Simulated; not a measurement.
# Band-structure calculation of PtSe₂ (part 2 of 2)

The same run, continued: PtSe₂ (Fm-3m, 3 atoms in the cell); DFT, PBE, PAW with the program's default frozen-core files, scalar-relativistic, no spin polarisation; cutoff 420 eV, 10×10×10 k-mesh, Fermi–Dirac smearing of 0.05 eV. It belongs to a series of runs on one base structure; here: PAW files in place of LAPW.

Geometry of the input (Å; fractional positions):
```
0.0000  3.1452  3.1452
3.1452  0.0000  3.1452
3.1452  3.1452  0.0000
Pt 0.0000  0.0000  0.0000
Se 0.2500  0.2500  0.2500
Se 0.7500  0.7500  0.7500
```

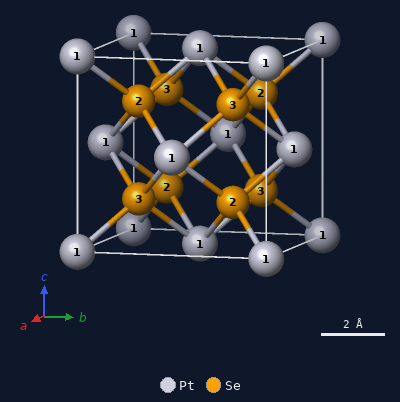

The structure as given in the input (ball-and-stick view of the cell 4 times as large as that of the calculation, set on its symmetry axes, seen slightly off an axis; atoms are numbered from 1 in the order of the input).

File dos.tsv, continued:
```
-2.000000	1.137662e0	4.782541e1
-1.800000	8.636190e-1	4.802896e1
-1.600000	1.320416e0	4.821521e1
-1.400000	1.704493e0	4.855176e1
-1.200000	1.127356e0	4.883042e1
-1.000000	9.762706e-1	4.903645e1
-0.800000	8.925786e-1	4.922358e1
-0.600000	7.968078e-1	4.939212e1
-0.400000	7.740186e-1	4.954574e1
-0.200000	7.235648e-1	4.970083e1
0.000000	3.382157e0	4.986030e1
0.200000	8.395918e0	5.155914e1
0.400000	3.030235e0	5.249655e1
0.600000	1.939418e0	5.293078e1
0.800000	1.660394e0	5.329982e1
1.000000	1.256686e0	5.357872e1
1.200000	9.379507e-1	5.380510e1
1.400000	4.856726e-1	5.395138e1
1.600000	6.806680e-2	5.399949e1
1.800000	2.252083e-1	5.400426e1
2.000000	7.617521e-1	5.411480e1
2.200000	1.107841e0	5.430166e1
2.400000	1.266201e0	5.454531e1
2.600000	1.494638e0	5.481285e1
2.800000	1.722805e0	5.514708e1
3.000000	1.426936e0	5.547191e1
3.200000	8.543872e-1	5.569959e1
3.400000	5.640379e-1	5.583181e1
3.600000	4.938521e-1	5.593708e1
3.800000	4.089432e-1	5.602664e1
4.000000	3.223782e-1	5.609999e1
4.200000	2.816469e-1	5.615856e1
4.400000	2.990461e-1	5.621544e1
4.600000	3.551471e-1	5.628022e1
4.800000	4.158117e-1	5.635793e1
5.000000	4.561448e-1	5.644523e1
5.200000	6.164096e-1	5.654173e1
5.400000	9.321094e-1	5.670082e1
5.600000	1.427025e0	5.692456e1
5.800000	2.182706e0	5.729387e1
6.000000	2.191157e0	5.775662e1
6.200000	1.582548e0	5.814242e1
6.400000	8.153354e-1	5.836850e1
6.600000	6.338708e-1	5.850785e1
6.800000	6.137207e-1	5.862836e1
7.000000	7.229464e-1	5.875755e1
7.200000	1.097798e0	5.893186e1
7.400000	1.641975e0	5.921199e1
7.600000	1.710725e0	5.955568e1
7.800000	1.253107e0	5.987984e1
8.000000	1.193604e-1	6.000000e1
```

File populations.tsv:
```
# site	symbol	l	j	q
# orbitals = lowdin
# n_electrons = 50.000000
# spilling = 0.004524
0	Pt	0_5S	-	1.989476
0	Pt	0_6S	-	0.718011
0	Pt	1_5P	-	5.998925
0	Pt	2_5D	-	8.878570
1	Se	0_4S	-	1.959805
1	Se	1_4P	-	4.134696
1	Se	2_3D	-	9.999897
2	Se	0_4S	-	1.959805
2	Se	1_4P	-	4.134696
2	Se	2_3D	-	9.999897
```

File rho_z.tsv:
```
# z_ang	rho[e/angstrom^3]
# format = dft-planar-average/11
# lattice	0.000000000	3.145237365	3.145237365
# lattice	3.145237365	0.000000000	3.145237365
# lattice	3.145237365	3.145237365	0.000000000
# sites	3
# site	78	0.000000000	0.000000000	0.000000000
# site	34	1.572618682	1.572618682	1.572618682
# site	34	4.717856047	4.717856047	4.717856047
0.000000	1.084773e0
0.148268	1.062831e0
0.296536	1.006105e0
0.444804	9.419045e-1
0.593072	9.200075e-1
0.741340	9.921270e-1
0.889607	1.146815e0
1.037875	1.268374e0
1.186143	1.217280e0
1.334411	9.809063e-1
1.482679	6.842559e-1
1.630947	4.484608e-1
1.779215	3.061646e-1
1.927483	2.338400e-1
2.075751	2.031502e-1
2.224019	1.954409e-1
2.372287	2.031502e-1
2.520554	2.338400e-1
2.668822	3.061646e-1
2.817090	4.484608e-1
2.965358	6.842559e-1
3.113626	9.809063e-1
3.261894	1.217280e0
3.410162	1.268374e0
3.558430	1.146815e0
3.706698	9.921270e-1
3.854966	9.200075e-1
4.003234	9.419045e-1
4.151502	1.006105e0
4.299769	1.062831e0
```

File v_z.tsv:
```
# z_ang	v_es[eV]	v_tot[eV]
# format = dft-planar-average/11
# xc	pbe
# density_cutoff_ev	1680
# datasets	Pt=:simpson_from_first_knot:soft	Se=:simpson_from_first_knot:soft
# lattice	0.000000000	3.145237365	3.145237365
# lattice	3.145237365	0.000000000	3.145237365
# lattice	3.145237365	3.145237365	0.000000000
# sites	3
# site	78	0.000000000	0.000000000	0.000000000
# site	34	1.572618682	1.572618682	1.572618682
# site	34	4.717856047	4.717856047	4.717856047
0.000000	1.769997e0	-1.130943e1
0.148268	1.832189e0	-1.120180e1
0.296536	2.185846e0	-1.070441e1
0.444804	3.041234e0	-9.618775e0
0.593072	4.348996e0	-8.012963e0
0.741340	5.914523e0	-6.087147e0
0.889607	7.503534e0	-4.084414e0
1.037875	8.873413e0	-2.255974e0
1.186143	9.857600e0	-7.853382e-1
1.334411	1.048981e1	3.368716e-1
1.482679	1.093581e1	1.227649e0
1.630947	1.130226e1	1.987481e0
1.779215	1.166723e1	2.725231e0
1.927483	1.210867e1	3.463220e0
2.075751	1.258099e1	4.110213e0
2.224019	1.280351e1	4.392450e0
2.372287	1.258099e1	4.110213e0
2.520554	1.210867e1	3.463220e0
2.668822	1.166723e1	2.725231e0
2.817090	1.130226e1	1.987481e0
2.965358	1.093581e1	1.227649e0
3.113626	1.048981e1	3.368716e-1
3.261894	9.857600e0	-7.853382e-1
3.410162	8.873413e0	-2.255974e0
3.558430	7.503534e0	-4.084414e0
3.706698	5.914523e0	-6.087147e0
3.854966	4.348996e0	-8.012963e0
4.003234	3.041234e0	-9.618775e0
4.151502	2.185846e0	-1.070441e1
4.299769	1.832189e0	-1.120180e1
```

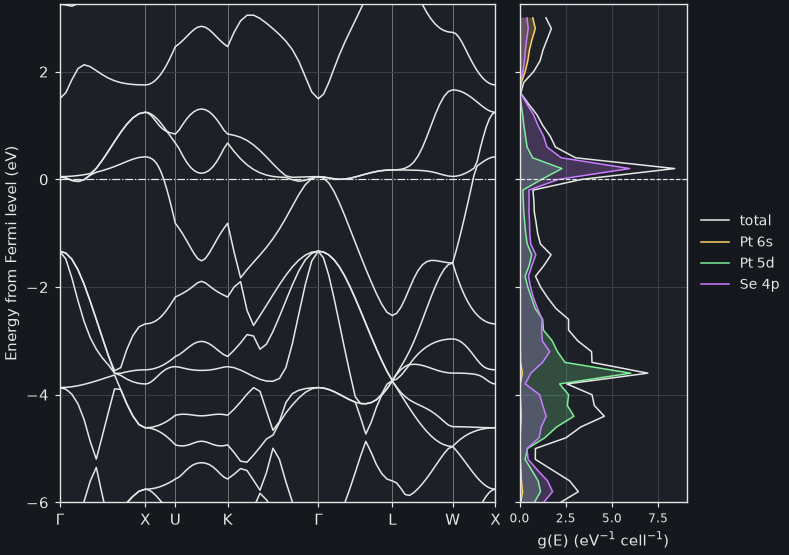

Band structure along Γ–X–U–K–Γ–L–W–X and density of states (projected on Löwdin-orthogonalised atomic shells), with energies from the Fermi level. Bands cross the Fermi level: a metal at this level of theory.

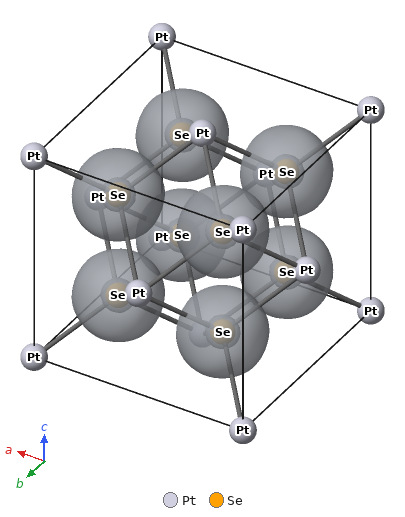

Isosurface of the ELF at 0.55 (grey), seen at an oblique angle. Core shells and regions of very low density are left out. Sticks mark near contacts. The outline is the cell set on symmetry axes. Along the contacts the grid gives the following. Pt–Se (2.72 Å): the ELF peaks at about 0.80 in the valence shell of Se, 0.8 Å from its nucleus, and drops to about 0.25 between the two atoms. The fields are those of the smooth PAW valence density.

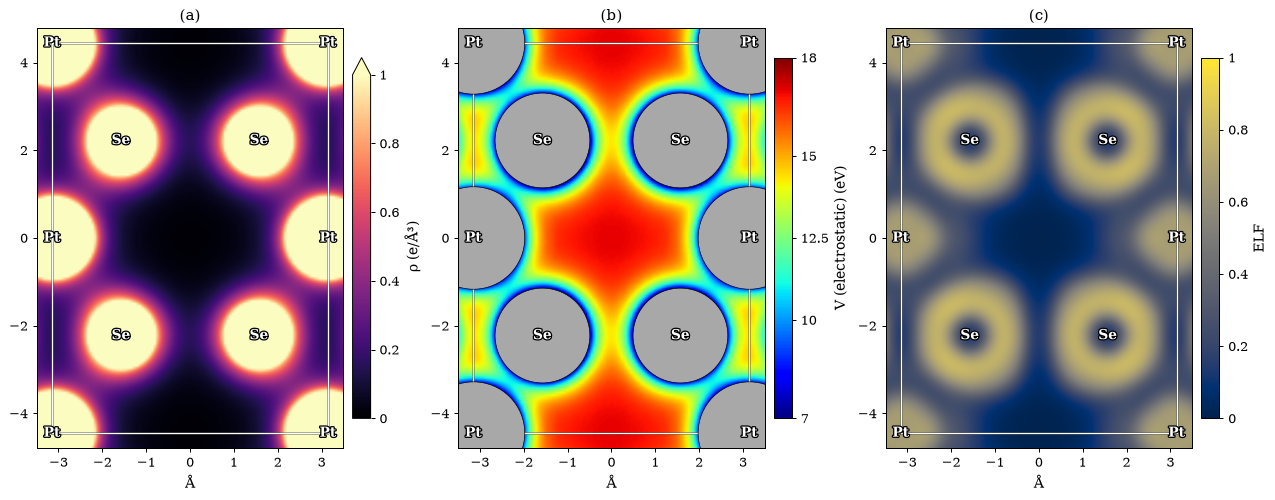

(a) valence charge density (pseudo); (b) electrostatic potential (local pseudopotential plus Hartree) felt by an electron; (c) electron localisation function on the (011) plane of the conventional cell. Grey discs, where drawn, cover atomic cores. The plane passes through Pt and Se nuclei. Pt–Se (2.72 Å): ρ is about 0.38 e/Å³ halfway; the ELF peaks at about 0.80 in the valence shell of Se, 0.8 Å from its nucleus, and drops to about 0.25 between the two atoms. Away from the nuclei the density in this plane falls to 0.01 e/Å³ at its lowest. The strong features right at Pt lie inside the PAW spheres (semicore, d or f shells) and say nothing about bonding. Outside the cores the potential energy rises away from the atoms and is highest about 2.7 Å from the nearest atoms; outside the discs it spans about 10 eV, and its zero is arbitrary.

Results in brief:

| quantity | value |
| --- | --- |
| outcome | converged |
| space group (tolerance 0.01 Å) | Fm-3m (225) |
| electrons treated | 50 |
| free energy | −23460.9089 eV |
| Fermi energy | 13.399 eV |
| pressure | 0.01 GPa |
| field gradient V_zz (10²¹ V/m²) | zero at all sites |
| electronic character | metal |
| largest force (length of the vector) | under 0.001 eV/Å |
| wall time | 23 s |
| peak memory | 0.43 GiB |

Remarks:

Warnings of the run: the field gradients leave out spin–orbit coupling. Spin–orbit coupling is left out, which matters for Pt.

Hardware used: one thread of Arm Neoverse V2. The host was shared with other jobs. The program was a development build.
